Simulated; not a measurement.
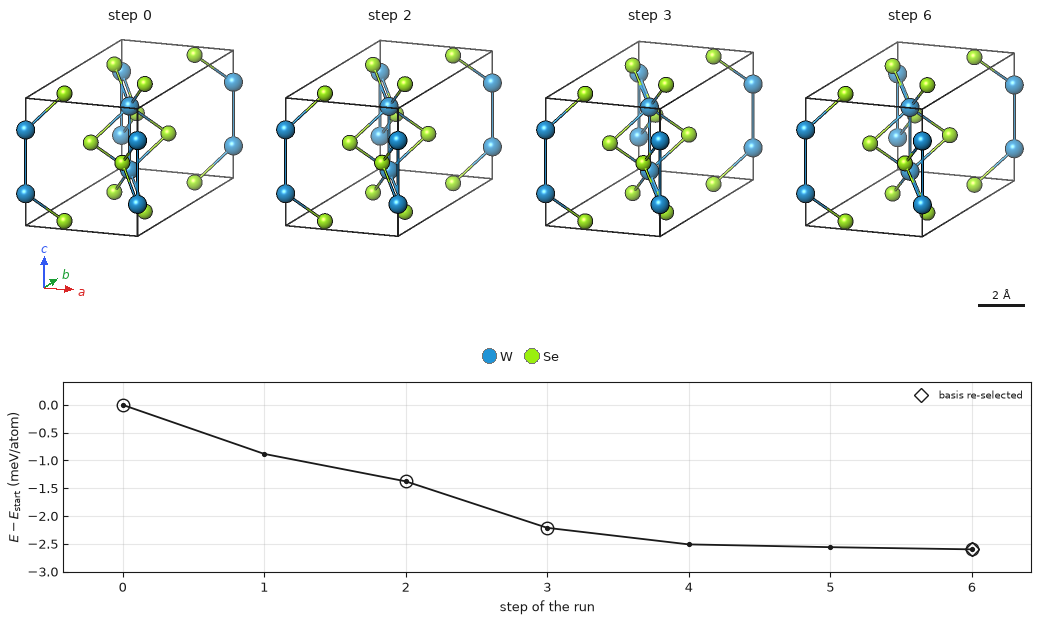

Frames of a relaxation of solid WSe$_{2}$ (built on the SiS2-72 type type), marked on the history of the run. Style: ball-and-stick. Shown: the conventional cell (2 times the calculation's cell), slightly off an axis. Lengths and directions refer to the drawn axes.

Method: DFT, r2SCAN+rVV10, plane waves, PAW. (plane-wave cutoff 500 eV; k-point mesh 6 × 6 × 6; occupations fermi dirac; smearing width 0.03 eV; no spin polarisation; cell and atoms relaxed; force threshold 0.01 eV/Å; at most 120 steps)

> Describe the path.

The largest moves relative to the cell, 0.020 Å, are those of Se atoms. W stays in place. The drawn cell changes as follows: a 5.294 → 5.520 Å (+4.3 %), b 11.498 → 11.027 Å (−4.1 %), c 5.782 → 5.786 Å (+0.1 %); the volume changes by +0.1 %. Among the contacts that change: Se–W 2.392 → 2.397 Å. Bond angles that change, for instance: Se–W–Se 115.4° → 111.3°, Se–W–Se 107.6° → 111.4°. The space group stays Ibam (No. 72). After 5 accepted moves (6 points after the start) the energy has fallen by 2.6 meV per atom. Largest force component: 0.11 eV/Å at the start, 0.0029 eV/Å at the end. The pressure goes from 0.32 to −0.01 GPa. The SCF was repeated once at an unchanged geometry on a basis and grid sized afresh for the cell, which shifted the energy by less than 0.05 meV per atom at most. The run took 4.7 min on 2 threads of Intel(R) Xeon(R) Processor @ 2.70GHz, with other jobs on the host, peak memory 1.8 GiB. Energy changes below include the shifts from bases selected anew. From step 0 to 2: Se atoms move most (0.02 Å), volume −1.0 %, energy −1.4 meV per atom. From step 2 to 3: volume +0.3 %, energy −0.8 meV per atom. From step 3 to 6: volume +0.8 %, energy −0.4 meV per atom.

```
step  E − E(0), meV/atom  largest force component, eV/Å  pressure, GPa  volume, Å³/atom                      note
   0                0.00                         0.1127           0.32           29.327                          
   1               -0.88                         0.0907          -0.29           28.944                          
   2               -1.37                         0.0398          -0.18           29.027                          
   3               -2.21                         0.0356           0.21           29.113                          
   4               -2.51                         0.0119          -0.01           29.304                          
   5               -2.56                         0.0031          -0.01           29.347                          
   6               -2.60                         0.0029          -0.01           29.347  same geometry, new basis
```
